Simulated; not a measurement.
# C: a changed input and its effect

System: C (6 atoms in the cell).
Method of the first run: DFT PBE, scalar-relativistic, plane waves, PAW, spin-polarised.

The structure was made by a generator, so it may or may not be a known phase. Text and figures count atoms from 1; the logs count them from 0 in places.

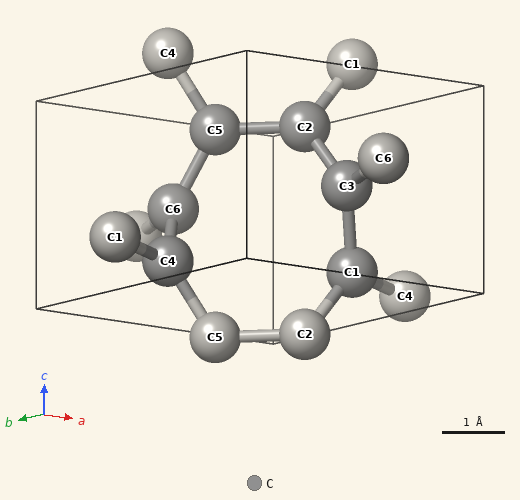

The structure (ball-and-stick view of the cell of the calculation, seen at an oblique angle; neighbours outside the cell are drawn fainter; atoms are numbered from 1 in the order of the input). Near neighbours in the crystal (not all of them lie inside the picture): C has 3 C at 1.46 Å.

The input, the first run:
```yaml
crystal:
  lattice:
    - [4.21234768, 0.0, 0.0]
    - [-2.10617384, 3.6480001, 0.0]
    - [0.0, 0.0, 3.57429531]
  atoms:
    - { symbol: C, position: [0.8, 0.4, 0.16666667], spin: 1.0 }
    - { symbol: C, position: [0.6, 0.4, 0.83333333], spin: 1.0 }
    - { symbol: C, position: [0.6, 0.2, 0.5], spin: 1.0 }
    - { symbol: C, position: [0.2, 0.6, 0.16666667], spin: 1.0 }
    - { symbol: C, position: [0.4, 0.6, 0.83333333], spin: 1.0 }
    - { symbol: C, position: [0.4, 0.8, 0.5], spin: 1.0 }
basis:
  ecutwfc: 420
kpoints:
  mp_grid: { grid: [6, 6, 6] }
hamiltonian:
  xc: pbe
scf:
  occupations: { method: gaussian, width: 0.1 }
  lower_state_search: "off"
output:
  forces: true
  stress: true
  eigenvalues: true
  populations: true
magnetization:
  spin_polarized: true
```

Command:
```bash
dft run input.yaml --threads 1 --pin off --max-ram 2560MiB --backend cpu --events-out ev --progress --plain --runs-dir out
```

Hardware: 1 thread of AMD EPYC (Zen 5), 64 GiB of memory available, shared host.

Output, shortened to warnings, some set-up lines, iterations and results (the first run):
```
WARN: the starting moments were not kept: the SCF closed with an absolute magnetisation of 1.1e-6 μB, where they sum to 6 μB in size (6 sites). That is at most 0.1 of that sum. Measured as dr2_m measures the in/out step, that magnetisation stands 1.7e-13 eV from none, at or under the dr2_threshold of 1.0e-7 eV: it is no larger than a step whose dr2_m would equal this threshold. The system may …
Basis set: ecut = 420 eV, 1049 PW (Γ), exchange–correlation on 60×60×48 points (8 copies of the dense FFT grid, shifted against one another)
Symmetry: 12 space group operations
k-points: 28 of 216 (time reversal used)
Initial density: superposition of atomic densities (chi_scale 0.1, normalization cell)
[...]
SCF iter   1: F=—  HF=-1500.368844 eV  |F-HF|=—  |Δ(HF+E_count)|=         —  Δρ=1.08e-1 (↑6.21e-2 ↓1.08e-1)  dr2=6.12e0  dr2_m=2.31e0  M=0.766 μB ∫|m|=0.771 μB  β_m=0.30  …
SCF iter   2: F=—  HF=-1500.501036 eV  |F-HF|=—  |Δ(HF+E_count)|=   1.32e-1  Δρ=8.20e-2 (↑4.78e-2 ↓8.20e-2)  dr2=3.63e0  dr2_m=1.37e0  M=0.341 μB ∫|m|=0.355 μB  β_m=0.30  …
SCF iter   3: F=—  HF=-1499.576427 eV  |F-HF|=—  |Δ(HF+E_count)|=   9.25e-1  Δρ=3.89e-2 (↑3.89e-2 ↓3.80e-2)  dr2=8.92e-2  dr2_m=7.11e-1  M=0.205 μB ∫|m|=0.223 μB  β_m=0.30  …
SCF iter   4: F=—  HF=-1499.939446 eV  |F-HF|=—  |Δ(HF+E_count)|=   3.63e-1  Δρ=2.82e-2 (↑2.80e-2 ↓2.82e-2)  dr2=2.96e-2  dr2_m=3.88e-1  M=0.095 μB ∫|m|=0.116 μB  β_m=0.30  …
SCF iter   5: F=—  HF=-1500.134949 eV  |F-HF|=—  |Δ(HF+E_count)|=   1.96e-1  Δρ=2.04e-2 (↑2.02e-2 ↓2.04e-2)  dr2=8.24e-4  dr2_m=2.08e-1  M=0.027 μB ∫|m|=0.057 μB  β_m=0.30  …
SCF iter   6: F=—  HF=-1500.220549 eV  |F-HF|=—  |Δ(HF+E_count)|=   8.56e-2  Δρ=1.46e-2 (↑1.46e-2 ↓1.44e-2)  dr2=1.48e-4  dr2_m=1.06e-1  M=0.010 μB ∫|m|=0.038 μB  β_m=0.30  …
SCF iter   7: F=—  HF=-1500.263537 eV  |F-HF|=—  |Δ(HF+E_count)|=   4.30e-2  Δρ=1.02e-2 (↑1.02e-2 ↓1.02e-2)  dr2=8.09e-6  dr2_m=5.26e-2  M=0.009 μB ∫|m|=0.030 μB  β_m=0.30  …
SCF iter   8: F=—  HF=-1500.284813 eV  |F-HF|=—  |Δ(HF+E_count)|=   2.13e-2  Δρ=7.21e-3 (↑7.20e-3 ↓7.21e-3)  dr2=3.48e-6  dr2_m=2.61e-2  M=0.009 μB ∫|m|=0.023 μB  β_m=0.65  …
SCF iter   9: F=—  HF=-1500.305908 eV  |F-HF|=—  |Δ(HF+E_count)|=   2.11e-2  Δρ=2.06e-4 (↑2.05e-4 ↓2.06e-4)  dr2=7.88e-8  dr2_m=2.13e-5  M=0.001 μB ∫|m|=0.003 μB  β_m=0.82  …
SCF iter  10: F=—  HF=-1500.305935 eV  |F-HF|=—  |Δ(HF+E_count)|=   2.61e-5  Δρ=5.50e-5 (↑5.50e-5 ↓5.42e-5)  dr2=5.51e-9  dr2_m=1.50e-6  M=0.000 μB ∫|m|=0.001 μB  β_m=0.91  …
SCF iter  11: F=-1500.305937 eV  HF=-1500.305937 eV  |F-HF|=4.99e-9  |Δ(HF+E_count)|=   2.69e-6  Δρ=2.61e-6 (↑2.61e-6 ↓1.99e-6)  dr2=8.21e-9  dr2_m=8.17e-10  M=-0.000 μB …
SCF iter  12: F=-1500.305937 eV  HF=-1500.305937 eV  |F-HF|=2.16e-10  |Δ(HF+E_count)|=   3.05e-9  Δρ=6.13e-7 (↑5.38e-7 ↓6.13e-7)  dr2=3.32e-11  dr2_m=1.61e-10  M=-0.000 μB …
SCF iter  13: F=-1500.305937 eV  HF=-1500.305937 eV  |F-HF|=3.64e-12  |Δ(HF+E_count)|=  2.56e-10  Δρ=8.86e-8 (↑8.86e-8 ↓8.45e-8)  dr2=3.58e-13  dr2_m=3.69e-12  M=0.000 μB …
SCF 1 converged in 13 iterations: F = -1500.305937 eV  dr2 = 3.58e-13
SCF converged after 13 iterations
Magnetization: 0.0000 μB (12.0000 up, 12.0000 down)
Absolute magnetization: 0.0000 μB (∫|ρ↑−ρ↓|, with the PAW one-centre terms)
Spin contamination: 0.0000 ħ² per cell (⟨S²⟩ above its minimum at these occupations)
Per-site moments (μB) at R_I (Å): [(4.185592647627289e-8, 0.601919991740581), (4.1855926483776976e-8, 0.6019199917405809), (4.1855926455029174e-8, 0.6019199917405809), (4.1855926525598506e-8, 0.6019199917405809), (4.185592647761864e-8, 0.6019199917405809), (4.185592642286359e-8, 0.6019199917405809)]
Free energy (F): -1500.305937 eV
Harris-Foulkes:  -1500.305937 eV  (|F-HF|=3.64e-12)
Internal energy: -1500.304730 eV  (E = F + TS)
E sigma→0 (E₀):  -1500.305333 eV
Entropy (-TS):   -0.001208 eV (-0.201 meV/atom)
Fermi energy:    7.060764 eV
--- Per-component energies (eV) ---
  E_band       = -50.556856
  E_kinetic    = 536.032688
  E_local      = -879.562169  (includes V_loc(G=0)·N_el)
  E_nonlocal   = 161.856122
  E_hartree    = 261.241191
  E_xc         = -284.556347
  E_vxc        = -352.158567  (∫ρ·V_xc dr)
  E_paw        = -594.768090  (= ΣΔE_a)
  E_vpaw       = -39.207362  (= ΣTr[D̂ρ^β])
  E_aug_tail   = 0.000037  (compensation charges beyond the density's cutoff)
  E_ewald      = -700.548162
  E_smearing   = -0.001208  (= −TS)
  E_closure    = 0.000000  (closes the sum)
  Σ components = -1500.305937   (vs F -1500.305937, Δ=0.00e0)
--- Forces (eV/Å), atoms counted from 1 ---
  atom   1  C      0.46167612     0.26654883     0.00000000
  atom   2  C     -0.46167612     0.26654883     0.00000000
  atom   3  C      0.00000000    -0.53309766    -0.00000000
  atom   4  C     -0.46167612    -0.26654883     0.00000000
  atom   5  C      0.46167612    -0.26654883     0.00000000
  atom   6  C     -0.00000000     0.53309766    -0.00000000
  max |Σ_I F_I| component: 7.20e-17 eV/Å
--- Stress (GPa, compression-positive) ---
      -22.273790       0.000000       0.000000
        0.000000     -22.273790       0.000000
        0.000000       0.000000      24.548706
  P = ⅓ Tr σ = -6.6663 GPa (-66.663 kbar)
--- Löwdin populations: 6 sites ---
  site symbol       q [e]    m [muB]
     0      C      3.9645     0.0000
     1      C      3.9645     0.0000
     2      C      3.9645     0.0000
     3      C      3.9645     0.0000
     4      C      3.9645     0.0000
     5      C      3.9645     0.0000
  spilling = 0.008886 (of n_electrons = 24.000000)
```

The input of the second run differs as follows (lines with − go, lines with + come):
```diff
-    - [4.21234768, 0.0, 0.0]
-    - [-2.10617384, 3.6480001, 0.0]
-    - [0.0, 0.0, 3.57429531]
+    - [3.9395020636, 0.0, 0.0]
+    - [-1.9697510318, 3.4117088654, 0.0]
+    - [0.0, 0.0, 3.7886859471]
-    - { symbol: C, position: [0.8, 0.4, 0.16666667], spin: 1.0 }
-    - { symbol: C, position: [0.6, 0.4, 0.83333333], spin: 1.0 }
-    - { symbol: C, position: [0.6, 0.2, 0.5], spin: 1.0 }
-    - { symbol: C, position: [0.2, 0.6, 0.16666667], spin: 1.0 }
-    - { symbol: C, position: [0.4, 0.6, 0.83333333], spin: 1.0 }
-    - { symbol: C, position: [0.4, 0.8, 0.5], spin: 1.0 }
+    - { symbol: C, position: [0.7961181966, 0.3980590983, 0.1666666667], spin: 1.0 }
+    - { symbol: C, position: [0.6019409017, 0.3980590983, 0.8333333333], spin: 1.0 }
+    - { symbol: C, position: [0.6019409017, 0.2038818034, 0.5], spin: 1.0 }
+    - { symbol: C, position: [0.2038818034, 0.6019409017, 0.1666666667], spin: 1.0 }
+    - { symbol: C, position: [0.3980590983, 0.6019409017, 0.8333333333], spin: 1.0 }
+    - { symbol: C, position: [0.3980590983, 0.7961181966, 0.5], spin: 1.0 }
-  mp_grid: { grid: [6, 6, 6] }
+  mp_grid: { grid: [6, 6, 4] }
```

What does this change do to the results?

With the same functional and potentials, the second run lies 126.5 meV per atom lower (other lines of the input change too). The pressure goes from −6.67 to −0.02 GPa. The largest force goes from 0.533 to 0.026 eV/Å. The volume per atom goes from 9.15 to 8.49 Å³. The number of SCF iterations is the same. The irreducible k-points go from 28 to 21. The plane waves at Γ go from 1049 to 1021.

Output, shortened to warnings, some set-up lines, iterations and results (the second run):
```
WARN: the starting moments were not kept: the SCF closed with an absolute magnetisation of 1.2e-6 μB, where they sum to 6 μB in size (6 sites). That is at most 0.1 of that sum. Measured as dr2_m measures the in/out step, that magnetisation stands 1.3e-13 eV from none, at or under the dr2_threshold of 1.0e-7 eV: it is no larger than a step whose dr2_m would equal this threshold. The system may …
Basis set: ecut = 420 eV, 1021 PW (Γ), exchange–correlation on 54×54×54 points (8 copies of the dense FFT grid, shifted against one another)
Symmetry: 12 space group operations
k-points: 21 of 144 (time reversal used)
Initial density: superposition of atomic densities (chi_scale 0.1, normalization cell)
[...]
SCF iter   1: F=—  HF=-1501.307993 eV  |F-HF|=—  |Δ(HF+E_count)|=         —  Δρ=1.20e-1 (↑7.19e-2 ↓1.20e-1)  dr2=6.77e0  dr2_m=2.76e0  M=0.301 μB ∫|m|=0.321 μB  β_m=0.30  …
SCF iter   2: F=—  HF=-1500.599249 eV  |F-HF|=—  |Δ(HF+E_count)|=   7.09e-1  Δρ=7.98e-2 (↑5.16e-2 ↓7.98e-2)  dr2=2.22e0  dr2_m=1.45e0  M=0.179 μB ∫|m|=0.198 μB  β_m=0.30  …
SCF iter   3: F=—  HF=-1500.443980 eV  |F-HF|=—  |Δ(HF+E_count)|=   1.55e-1  Δρ=4.13e-2 (↑4.13e-2 ↓3.97e-2)  dr2=3.36e-2  dr2_m=7.42e-1  M=0.098 μB ∫|m|=0.124 μB  β_m=0.30  …
SCF iter   4: F=—  HF=-1500.753801 eV  |F-HF|=—  |Δ(HF+E_count)|=   3.10e-1  Δρ=2.88e-2 (↑2.88e-2 ↓2.86e-2)  dr2=4.25e-3  dr2_m=3.82e-1  M=0.047 μB ∫|m|=0.072 μB  β_m=0.30  …
SCF iter   5: F=—  HF=-1500.910304 eV  |F-HF|=—  |Δ(HF+E_count)|=   1.57e-1  Δρ=2.02e-2 (↑2.02e-2 ↓2.02e-2)  dr2=1.20e-4  dr2_m=1.90e-1  M=0.038 μB ∫|m|=0.057 μB  β_m=0.30  …
SCF iter   6: F=—  HF=-1500.987043 eV  |F-HF|=—  |Δ(HF+E_count)|=   7.67e-2  Δρ=1.44e-2 (↑1.44e-2 ↓1.43e-2)  dr2=2.06e-5  dr2_m=9.60e-2  M=0.026 μB ∫|m|=0.042 μB  β_m=0.30  …
SCF iter   7: F=—  HF=-1501.025746 eV  |F-HF|=—  |Δ(HF+E_count)|=   3.87e-2  Δρ=1.02e-2 (↑1.02e-2 ↓1.02e-2)  dr2=3.58e-6  dr2_m=4.85e-2  M=0.018 μB ∫|m|=0.030 μB  β_m=0.30  …
SCF iter   8: F=—  HF=-1501.045222 eV  |F-HF|=—  |Δ(HF+E_count)|=   1.95e-2  Δρ=7.22e-3 (↑7.22e-3 ↓7.22e-3)  dr2=2.34e-6  dr2_m=2.43e-2  M=0.014 μB ∫|m|=0.024 μB  β_m=0.65  …
SCF iter   9: F=—  HF=-1501.064849 eV  |F-HF|=—  |Δ(HF+E_count)|=   1.96e-2  Δρ=1.80e-4 (↑1.80e-4 ↓1.78e-4)  dr2=1.50e-7  dr2_m=1.49e-5  M=0.001 μB ∫|m|=0.003 μB  β_m=0.82  …
SCF iter  10: F=—  HF=-1501.064876 eV  |F-HF|=—  |Δ(HF+E_count)|=   2.70e-5  Δρ=5.30e-5 (↑5.30e-5 ↓5.16e-5)  dr2=5.70e-9  dr2_m=1.28e-6  M=0.000 μB ∫|m|=0.001 μB  β_m=0.91  …
SCF iter  11: F=-1501.064879 eV  HF=-1501.064879 eV  |F-HF|=3.64e-9  |Δ(HF+E_count)|=   2.35e-6  Δρ=2.53e-6 (↑1.62e-6 ↓2.53e-6)  dr2=6.93e-9  dr2_m=6.48e-10  M=0.000 μB …
SCF iter  12: F=-1501.064879 eV  HF=-1501.064879 eV  |F-HF|=2.17e-10  |Δ(HF+E_count)|=   2.18e-9  Δρ=6.03e-7 (↑6.03e-7 ↓4.69e-7)  dr2=3.05e-11  dr2_m=1.29e-10  M=0.000 μB …
SCF iter  13: F=-1501.064879 eV  HF=-1501.064879 eV  |F-HF|=5.00e-12  |Δ(HF+E_count)|=  2.66e-10  Δρ=7.12e-8 (↑7.02e-8 ↓7.12e-8)  dr2=2.13e-13  dr2_m=2.22e-12  M=0.000 μB …
SCF 1 converged in 13 iterations: F = -1501.064879 eV  dr2 = 2.13e-13
SCF converged after 13 iterations
Magnetization: 0.0000 μB (12.0000 up, 12.0000 down)
Absolute magnetization: 0.0000 μB (∫|ρ↑−ρ↓|, with the PAW one-centre terms)
Spin contamination: 0.0000 ħ² per cell (⟨S²⟩ above its minimum at these occupations)
Per-site moments (μB) at R_I (Å): [(2.100209207790523e-8, 0.5738579188215085), (2.1002092030925866e-8, 0.5738579188215087), (2.1002092018714916e-8, 0.5738579188215086), (2.1002092044189435e-8, 0.5738579188215085), (2.1002092050103486e-8, 0.5738579188215087), (2.1002092029153274e-8, …
Free energy (F): -1501.064879 eV
Harris-Foulkes:  -1501.064879 eV  (|F-HF|=5.00e-12)
Internal energy: -1501.063518 eV  (E = F + TS)
E sigma→0 (E₀):  -1501.064199 eV
Entropy (-TS):   -0.001360 eV (-0.227 meV/atom)
Fermi energy:    7.920826 eV
--- Per-component energies (eV) ---
  E_band       = -33.123627
  E_kinetic    = 540.944694
  E_local      = -810.087113  (includes V_loc(G=0)·N_el)
  E_nonlocal   = 163.017702
  E_hartree    = 233.624175
  E_xc         = -286.292316
  E_vxc        = -354.458403  (∫ρ·V_xc dr)
  E_paw        = -595.242560  (= ΣΔE_a)
  E_vpaw       = -39.788899  (= ΣTr[D̂ρ^β])
  E_aug_tail   = 0.000046  (compensation charges beyond the density's cutoff)
  E_ewald      = -747.028146
  E_smearing   = -0.001360  (= −TS)
  E_closure    = 0.000000  (closes the sum)
  Σ components = -1501.064879   (vs F -1501.064879, Δ=0.00e0)
--- Forces (eV/Å), atoms counted from 1 ---
  atom   1  C      0.02240477     0.01293540    -0.00000000
  atom   2  C     -0.02240477     0.01293540     0.00000000
  atom   3  C      0.00000000    -0.02587080    -0.00000000
  atom   4  C     -0.02240477    -0.01293540     0.00000000
  atom   5  C      0.02240477    -0.01293540     0.00000000
  atom   6  C     -0.00000000     0.02587080    -0.00000000
  max |Σ_I F_I| component: 1.11e-16 eV/Å
--- Stress (GPa, compression-positive) ---
       -0.044873       0.000000      -0.000000
        0.000000      -0.044873       0.000000
        0.000000       0.000000       0.031525
  P = ⅓ Tr σ = -0.0194 GPa (-0.194 kbar)
--- Löwdin populations: 6 sites ---
  site symbol       q [e]    m [muB]
     0      C      3.9662     0.0000
     1      C      3.9662     0.0000
     2      C      3.9662     0.0000
     3      C      3.9662     0.0000
     4      C      3.9662     0.0000
     5      C      3.9662     0.0000
  spilling = 0.008443 (of n_electrons = 24.000000)
```

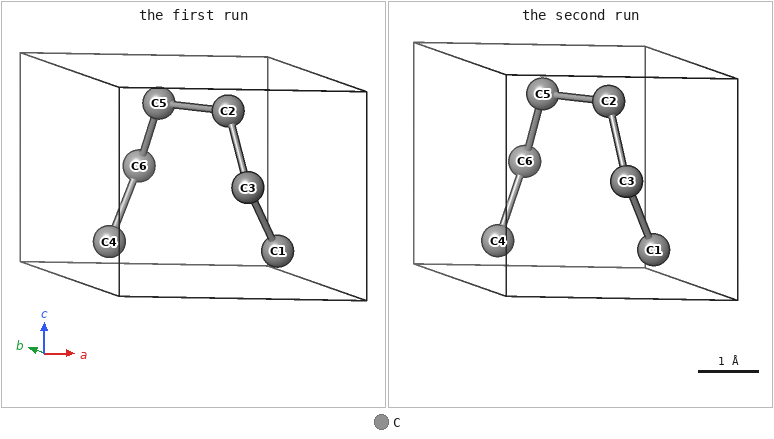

The two input geometries at one scale (ball-and-stick view of the cell of the calculation, seen slightly off an axis). The largest moves relative to the cell, 0.013 Å, are those of C1, C2, C3, C4, C5 and C6. (The mean shift of all atoms is removed.) The volume changes by −7.3 %, with a = b 4.212 → 3.940 Å (−6.5 %), c 3.574 → 3.789 Å (+6.0 %). Among the contacts that change: C1–C4 1.459 → 1.391 Å, C1–C2 1.459 → 1.477 Å.

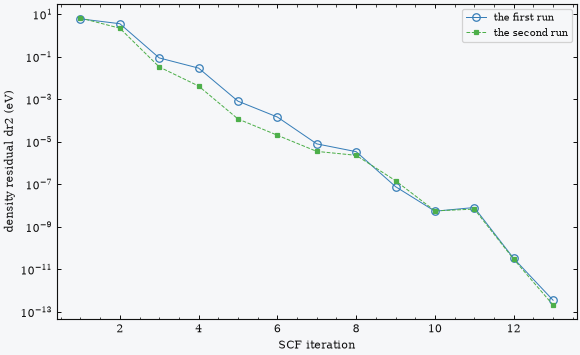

Convergence of the two runs: density residual dr2 against the SCF iteration. The first run takes 13 iterations in all, and the second run takes 13.

The two runs side by side:

```csv
quantity,the first run,the second run
outcome,converged,converged
free energy per atom (eV),−250.0510,−250.1775
gap on the mesh (eV),0.00,0.00
net moment of the cell (μB),0.00,0.00
absolute moment of the cell (μB),0.00,0.00
pressure (GPa),−6.67,−0.02
volume per atom (Å³),9.15,8.49
largest force (eV/Å),0.533,0.026
SCF iterations,13,13
irreducible k-points,28,21
plane waves at Γ,1049,1021
wall time (shared host),4 s,3.1 s
```

For both runs: Warnings: starting moments were lost or changed.
